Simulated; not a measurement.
## HfSiO₄: band-structure calculation (part 2 of 2)

HfSiO₄ (P2₁/m, 12 atoms in the cell); DFT, PBE with spin-orbit coupling, plane waves, PAW; cutoff 420 eV, 6×8×4 k-mesh, fixed occupations. The structure was built on a prototype by a generator; it need not be a known phase. The geometry comes from this level: r2SCAN.

Geometry of the input (Å; fractional positions):
```
5.3252  0.0000  0.5257
0.0000  3.5800  0.0000
0.7210  0.0000  6.7706
Hf 0.2665  0.2500  0.1912
Hf 0.7335  0.7500  0.8088
O  0.4241  0.2500  0.8586
O  0.5759  0.7500  0.1414
O  0.1008  0.7500  0.1577
O  0.8992  0.2500  0.8423
Si 0.2066  0.2500  0.7105
Si 0.7934  0.7500  0.2895
O  0.2963  0.2500  0.4673
O  0.7037  0.7500  0.5327
O  0.1463  0.7500  0.7248
O  0.8537  0.2500  0.2752
```

## Output, continued
```
  k-point 1: bands = ["-49.7733", "-49.7733", "-49.7704", "-49.7704", "-24.1884", "-24.1884", "-24.1703", "-24.1703", "-16.7245", "-16.7245", "-16.6750", "-16.6750", "-16.5401", "-16.5401", "-16.4851", "-16.4851", "-8.9148", "-8.9148", "-8.5499", "-8.5499", "-6.9491", "-6.9491", "-6.9235", "-6.9235", "-6.6215", "-6.6215", "-6.4825", "-6.4825", "-5.5246", "-5.5246", "-5.4361", "-5.4361", "-0.5897", "-0.5897", "-0.5827", "-0.5827", "-0.5750", "-0.5750", "-0.5733", "-0.5733", "-0.5456", "-0.5456", "-0.5440", "-0.5440", "1.1279", "1.1279", "1.1445", "1.1445", "1.1490", "1.1490", "1.1508", "1.1508", "1.1609", "1.1609", "1.1657", "1.1657", "1.1892", "1.1892", "1.1920", "1.1920", "3.8610", "3.8610", "4.1775", "4.1775", "4.4429", "4.4429", "4.6184", "4.6184", "5.0177", "5.0177", "5.3415", "5.3415", "5.6005", "5.6005", "6.6330", "6.6330", "6.8431", "6.8431", "6.9160", "6.9160", "7.1112", "7.1112", "7.6448", "7.6448", "8.1076", "8.1076", "8.3891", "8.3891", "8.5599", "8.5599", "8.7819", "8.7819", "9.1448", "9.1448", "9.3536", "9.3536", "9.5472", "9.5472", "9.7073", "9.7073", "9.8375", "9.8375", "9.9551", "9.9551", "10.0514", "10.0514", "10.2680", "10.2680", "15.6533", "15.6533", "15.9735", "15.9735", "16.1169", "16.1169", "16.2675", "16.2675", "16.6076", "16.6076", "16.7633", "16.7633", "17.0216", "17.0216"]
  k-point 2: bands = ["-49.7733", "-49.7733", "-49.7704", "-49.7704", "-24.1881", "-24.1881", "-24.1706", "-24.1706", "-16.7225", "-16.7225", "-16.6770", "-16.6770", "-16.5394", "-16.5394", "-16.4873", "-16.4873", "-8.7976", "-8.7976", "-8.6217", "-8.6217", "-6.9236", "-6.9236", "-6.8864", "-6.8864", "-6.7035", "-6.7035", "-6.5876", "-6.5876", "-5.5195", "-5.5195", "-5.3894", "-5.3894", "-0.5872", "-0.5872", "-0.5851", "-0.5851", "-0.5745", "-0.5745", "-0.5736", "-0.5736", "-0.5456", "-0.5456", "-0.5456", "-0.5456", "1.1337", "1.1337", "1.1412", "1.1412", "1.1491", "1.1491", "1.1504", "1.1504", "1.1586", "1.1586", "1.1654", "1.1654", "1.1883", "1.1883", "1.1920", "1.1920", "3.8796", "3.8796", "4.1227", "4.1227", "4.4632", "4.4632", "4.5871", "4.5871", "5.3352", "5.3352", "5.8347", "5.8347", "6.0362", "6.0362", "6.0732", "6.0732", "6.3680", "6.3680", "6.9442", "6.9442", "7.0206", "7.0206", "7.3641", "7.3641", "8.2003", "8.2003", "8.4727", "8.4727", "8.6994", "8.6994", "8.7930", "8.7930", "9.0624", "9.0624", "9.2663", "9.2663", "9.4630", "9.4630", "9.6947", "9.6947", "9.7203", "9.7203", "10.0238", "10.0238", "10.1018", "10.1018", "10.1693", "10.1693", "15.8998", "15.8998", "15.9778", "15.9778", "16.0482", "16.0482", "16.2439", "16.2439", "16.5262", "16.5262", "16.5710", "16.5710", "17.7237", "17.7237"]
  k-point 69: bands = ["-49.7663", "-49.7663", "-49.7663", "-49.7663", "-24.2182", "-24.2182", "-24.2182", "-24.2182", "-16.8393", "-16.8393", "-16.8393", "-16.8393", "-16.6164", "-16.6164", "-16.6164", "-16.6164", "-7.6381", "-7.6381", "-7.6381", "-7.6381", "-6.9226", "-6.9226", "-6.9226", "-6.9226", "-6.4098", "-6.4098", "-6.4098", "-6.4098", "-6.3213", "-6.3213", "-6.3213", "-6.3213", "-0.5980", "-0.5980", "-0.5980", "-0.5980", "-0.5855", "-0.5855", "-0.5855", "-0.5855", "-0.5574", "-0.5574", "-0.5574", "-0.5574", "1.1048", "1.1048", "1.1048", "1.1048", "1.1372", "1.1372", "1.1372", "1.1372", "1.1525", "1.1525", "1.1525", "1.1525", "1.1779", "1.1779", "1.1779", "1.1779", "3.2747", "3.2747", "3.2747", "3.2747", "5.0453", "5.0453", "5.0453", "5.0453", "5.8158", "5.8158", "5.8158", "5.8158", "6.4280", "6.4280", "6.4280", "6.4280", "7.0512", "7.0512", "7.0512", "7.0512", "7.3767", "7.3767", "7.3767", "7.3767", "7.5035", "7.5035", "7.5035", "7.5035", "8.3666", "8.3666", "8.3666", "8.3666", "8.8858", "8.8858", "8.8858", "8.8858", "9.1659", "9.1659", "9.1659", "9.1659", "9.7085", "9.7085", "9.7085", "9.7085", "10.7874", "10.7874", "10.7874", "10.7874", "15.9591", "15.9591", "15.9591", "15.9591", "16.5354", "16.5354", "16.5354", "16.5354", "17.3717", "17.3717", "17.3717", "17.3717", "18.0227", "18.0227"]
```

## File rho_z.tsv
```
# z_ang	rho[e/angstrom^3]	m_x[e/angstrom^3]	m_y[e/angstrom^3]	m_z[e/angstrom^3]	m_norm[e/angstrom^3]
# format = dft-planar-average/11
# lattice	5.325217015	0.000000000	0.525749361
# lattice	0.000000000	3.580038074	0.000000000
# lattice	0.721043890	0.000000000	6.770610522
# sites	12
# site	72	1.556806748	0.895009519	1.434471055
# site	72	4.489454157	2.685028556	5.861888828
# site	8	2.877282666	0.895009519	6.036365768
# site	8	3.168978239	2.685028556	1.259994115
# site	8	0.650221204	2.685028556	1.120468489
# site	8	5.396039701	0.895009519	6.175891394
# site	14	1.612693523	0.895009519	4.919490994
# site	14	4.433567383	2.685028556	2.376868889
# site	8	1.915002388	0.895009519	3.319932383
# site	8	4.131258517	2.685028556	3.976427500
# site	8	1.301622000	2.685028556	4.984271071
# site	8	4.744638906	0.895009519	2.312088812
0.000000	1.411632e-1	0.000000e0	0.000000e0	0.000000e0	0.000000e0
0.141852	1.586749e-1	0.000000e0	0.000000e0	0.000000e0	0.000000e0
0.283704	2.181301e-1	0.000000e0	0.000000e0	0.000000e0	0.000000e0
0.425556	3.431978e-1	0.000000e0	0.000000e0	0.000000e0	0.000000e0
0.567408	5.683298e-1	0.000000e0	0.000000e0	0.000000e0	0.000000e0
0.709260	9.074870e-1	0.000000e0	0.000000e0	0.000000e0	0.000000e0
0.851112	1.326430e0	0.000000e0	0.000000e0	0.000000e0	0.000000e0
0.992964	1.743736e0	0.000000e0	0.000000e0	0.000000e0	0.000000e0
1.134816	2.046026e0	0.000000e0	0.000000e0	0.000000e0	0.000000e0
1.276668	2.132683e0	0.000000e0	0.000000e0	0.000000e0	0.000000e0
1.418520	1.982688e0	0.000000e0	0.000000e0	0.000000e0	0.000000e0
1.560372	1.668524e0	0.000000e0	0.000000e0	0.000000e0	0.000000e0
1.702224	1.299516e0	0.000000e0	0.000000e0	0.000000e0	0.000000e0
1.844076	9.652640e-1	0.000000e0	0.000000e0	0.000000e0	0.000000e0
1.985928	7.087673e-1	0.000000e0	0.000000e0	0.000000e0	0.000000e0
2.127780	5.232224e-1	0.000000e0	0.000000e0	0.000000e0	0.000000e0
2.269632	3.898375e-1	0.000000e0	0.000000e0	0.000000e0	0.000000e0
2.411484	3.095281e-1	0.000000e0	0.000000e0	0.000000e0	0.000000e0
2.553336	2.866363e-1	0.000000e0	0.000000e0	0.000000e0	0.000000e0
2.695188	3.161125e-1	0.000000e0	0.000000e0	0.000000e0	0.000000e0
2.837040	3.855994e-1	0.000000e0	0.000000e0	0.000000e0	0.000000e0
2.978892	4.721805e-1	0.000000e0	0.000000e0	0.000000e0	0.000000e0
3.120744	5.515265e-1	0.000000e0	0.000000e0	0.000000e0	0.000000e0
3.262596	6.065064e-1	0.000000e0	0.000000e0	0.000000e0	0.000000e0
3.404448	6.260935e-1	0.000000e0	0.000000e0	0.000000e0	0.000000e0
3.546300	6.065064e-1	0.000000e0	0.000000e0	0.000000e0	0.000000e0
3.688152	5.515265e-1	0.000000e0	0.000000e0	0.000000e0	0.000000e0
3.830004	4.721805e-1	0.000000e0	0.000000e0	0.000000e0	0.000000e0
3.971856	3.855994e-1	0.000000e0	0.000000e0	0.000000e0	0.000000e0
4.113708	3.161125e-1	0.000000e0	0.000000e0	0.000000e0	0.000000e0
4.255560	2.866363e-1	0.000000e0	0.000000e0	0.000000e0	0.000000e0
4.397412	3.095281e-1	0.000000e0	0.000000e0	0.000000e0	0.000000e0
4.539264	3.898375e-1	0.000000e0	0.000000e0	0.000000e0	0.000000e0
4.681116	5.232224e-1	0.000000e0	0.000000e0	0.000000e0	0.000000e0
4.822968	7.087673e-1	0.000000e0	0.000000e0	0.000000e0	0.000000e0
4.964820	9.652640e-1	0.000000e0	0.000000e0	0.000000e0	0.000000e0
5.106672	1.299516e0	0.000000e0	0.000000e0	0.000000e0	0.000000e0
5.248524	1.668524e0	0.000000e0	0.000000e0	0.000000e0	0.000000e0
5.390376	1.982688e0	0.000000e0	0.000000e0	0.000000e0	0.000000e0
5.532228	2.132683e0	0.000000e0	0.000000e0	0.000000e0	0.000000e0
5.674080	2.046026e0	0.000000e0	0.000000e0	0.000000e0	0.000000e0
5.815932	1.743736e0	0.000000e0	0.000000e0	0.000000e0	0.000000e0
5.957784	1.326430e0	0.000000e0	0.000000e0	0.000000e0	0.000000e0
6.099636	9.074870e-1	0.000000e0	0.000000e0	0.000000e0	0.000000e0
6.241488	5.683298e-1	0.000000e0	0.000000e0	0.000000e0	0.000000e0
6.383340	3.431978e-1	0.000000e0	0.000000e0	0.000000e0	0.000000e0
6.525192	2.181301e-1	0.000000e0	0.000000e0	0.000000e0	0.000000e0
6.667044	1.586749e-1	0.000000e0	0.000000e0	0.000000e0	0.000000e0
```

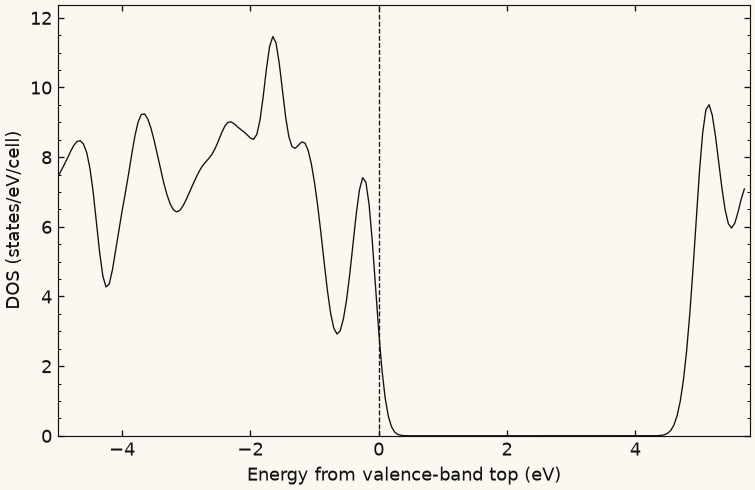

Density of states (the curve is built from the levels of the k mesh with Gaussians 0.3 eV wide, which also blur the band edges), with energies from the valence-band top. There is a gap of 4.66 eV on the k-point mesh. Small ripples come from the finite k-point mesh.

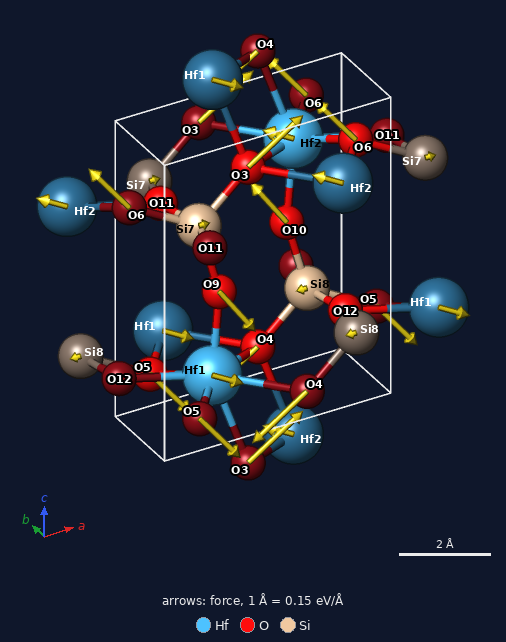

Forces on the atoms as yellow arrows (ball-and-stick view of the cell of the calculation, seen slightly off an axis; neighbours outside the cell are drawn fainter; atoms are numbered from 1 in the order of the input); the smallest are left out. The largest act on O3, O4 (0.25 eV/Å); O5, O6 (0.21 eV/Å); O9, O10 (0.20 eV/Å); Hf1, Hf2 (0.12 eV/Å). The geometry is not a stationary point of this energy.

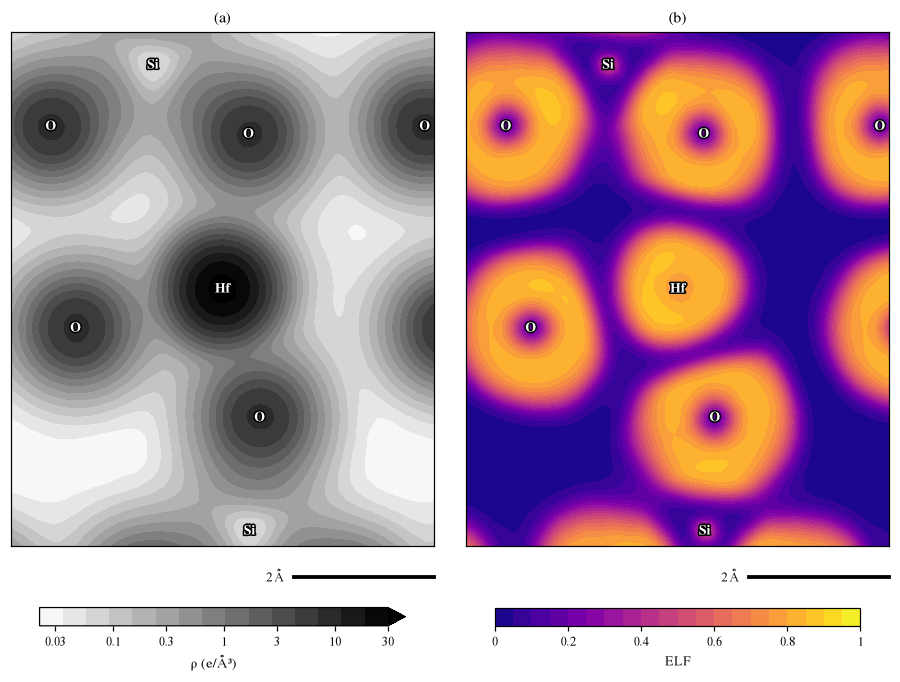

(a) valence pseudo-density; (b) ELF on the (010) plane of the conventional cell. The section cuts through Hf, O and Si sites. Si–O (1.63 Å): ρ at the midpoint is about 1.2 e/Å³; the ELF peaks at about 0.85 between the atoms (a shared but strongly polarised pair). Hf–O (1.92 Å): the density is about 1.2 e/Å³ at the midpoint; the ELF peaks at about 0.80 in the valence shell of O, 0.6 Å from its nucleus, and drops to about 0.20 between the two atoms. Hf–O (2.17 Å): the density is about 0.64 e/Å³ at the midpoint; the ELF is about 0.20 at the midpoint. Away from the nuclei the density in this plane falls to 0.02 e/Å³ at its lowest. The strong features right at Hf lie inside the PAW spheres (semicore, d or f shells) and say nothing about bonding. In a PAW calculation such maps are meaningful between the atoms, not at the nuclei.

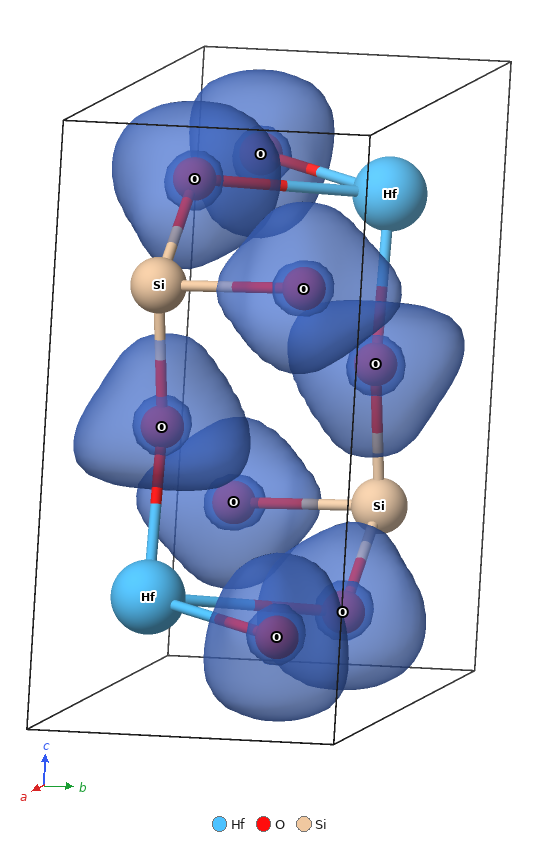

Isosurface of the ELF at 0.65 (blue), seen slightly off an axis. Core shells and regions of very low density are left out. Sticks mark near contacts. The outline is the cell set on symmetry axes. Along the contacts the grid gives the following. Hf–O (1.92 Å): the ELF peaks at about 0.80 in the valence shell of O, 0.6 Å from its nucleus, and drops to about 0.20 between the two atoms.

Timing: the run behind this (12 atoms in its input) took 25 s of wall time on one NVIDIA H100 GPU, with 2 threads of AMD EPYC 7R13 (Zen 3). The host was shared, and the program was a development build.
